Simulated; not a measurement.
# WSe3: what the fields show

The calculation's input:

```
crystal:
  lattice:
    - [6.7026842934, 0.0, 0.0]
    - [0.0, 6.7026842934, 0.0]
    - [0.0, 0.0, 6.7632204274]
  atoms:
    - { symbol: W, position: [0.5, 0.0, 0.9064642148] }
    - { symbol: W, position: [0.0, 0.5, 0.0935357852] }
    - { symbol: Se, position: [0.25, 0.75, 0.0] }
    - { symbol: Se, position: [0.75, 0.75, 0.0] }
    - { symbol: Se, position: [0.75, 0.25, 0.0] }
    - { symbol: Se, position: [0.25, 0.25, 0.0] }
    - { symbol: Se, position: [0.5, 0.0, 0.571600405] }
    - { symbol: Se, position: [0.0, 0.5, 0.428399595] }
basis:
  ecutwfc: 420
kpoints:
  mp_grid: { grid: [6, 6, 6] }
hamiltonian:
  xc: pbe
scf:
  occupations: { method: gaussian, width: 0.1 }
output:
  forces: true
  stress: true
  eigenvalues: true
  write_density: true
  write_potential: true
  elf: true
  volumetric_format: npy
relax:
  adjacent_minimum: "off"
  f_tol: 0.01
  max_steps: 80
  cell: { stress_tol: 0.05 }
```

Run with:

```sh
dft run input.yaml --threads 1 --pin off --max-ram 2560MiB --backend cpu --events-out ev --progress --plain --runs-dir out
```

Below, planes, directions and counts refer to the conventional cell (a = 6.70 Å, b = 6.70 Å, c = 6.76 Å, α = 90.00°, β = 90.00°, γ = 90.00°).

The fields are those of the relaxed geometry.

Space group P4/nmm; a structure generated by program, which may or may not match a known phase.

Computed with DFT PBE, scalar-relativistic, plane waves, PAW.

The density is the valence pseudo-density of a PAW calculation; it isn't the true density close to the nuclei.

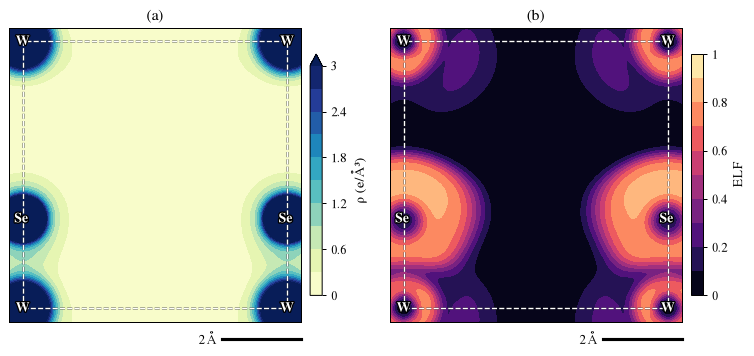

Figure 1. (a) valence electron density; (b) electron localisation function on the (100) plane of the conventional cell.

> Describe what can be read from this map.

- Atoms in the plane: W and Se.
- W–Se (2.26 Å): the density is about 0.9 e/Å³ at the midpoint; the ELF is about 0.50 at the midpoint.
- The density dies away to nearly zero in the voids.
- The features right at W lie inside the PAW spheres, where the map follows smoothed inner orbitals and isn't to be read closely.

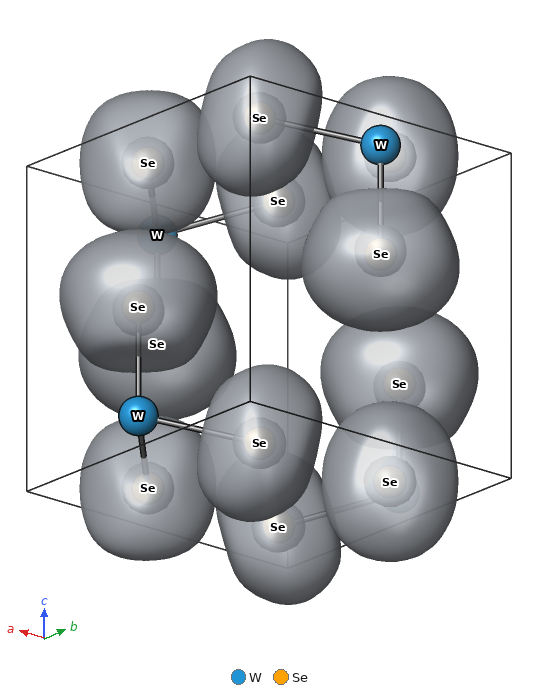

Figure 2. Isosurface of the electron localisation function at 0.6 (grey), seen at an oblique angle. Core shells and regions of very low density are left out. Sticks mark near contacts.

> Describe the localisation domains.

At this value the surface marks out six regions wrapped around Se (the valence shell of each), counted in one cell of 8 atoms. Any copies at cell faces, edges or corners count once. Profiles from the grid: W–Se (2.45 Å): the ELF is about 0.40 at the midpoint.

> Does the calculation give a band gap?

It has no gap at the Fermi level in this calculation; for some compounds with open d or f shells that is a failure of the functional, or of the magnetic order tried, and not a property.

The PBE cell relaxation behind this (8 atoms in its input) took 1.8 min of wall time on one thread of Arm Neoverse V2, with a peak memory of 0.91 GiB. The host was shared, and the program was a development build.
